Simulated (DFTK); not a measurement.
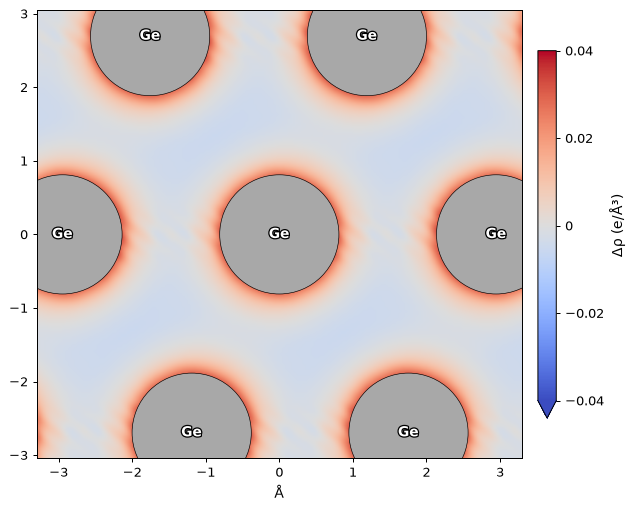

Ge. Difference of the valence pseudo-densities of two functionals at the same geometry, on the (011̄) plane of the calculation cell: one of PBE and r2SCAN less the other.

Space group I4/mmm; a generated structure, not necessarily the stable one.

Both computed with DFTK (plane waves, pseudopotentials), on the same k-point mesh. Grey discs cover the atomic cores.

> Which was subtracted from which, and what does the map show?

It is r2SCAN less PBE. Against PBE, r2SCAN gives more density around Ge (+0.011 e/Å³ on average at 1.0 Å from the nucleus), less density in the space between the atoms (−0.003 e/Å³ on average) and a change of −0.005 e/Å³ at the midpoint of Ge–Ge.

Wall times: PBE single point, 5.5 min; r2SCAN single point, 12 min. They ran on one thread of Intel Xeon Platinum 8259CL (Skylake/Cascade Lake). Each time covers all that its run computed. The hosts were shared with other jobs.
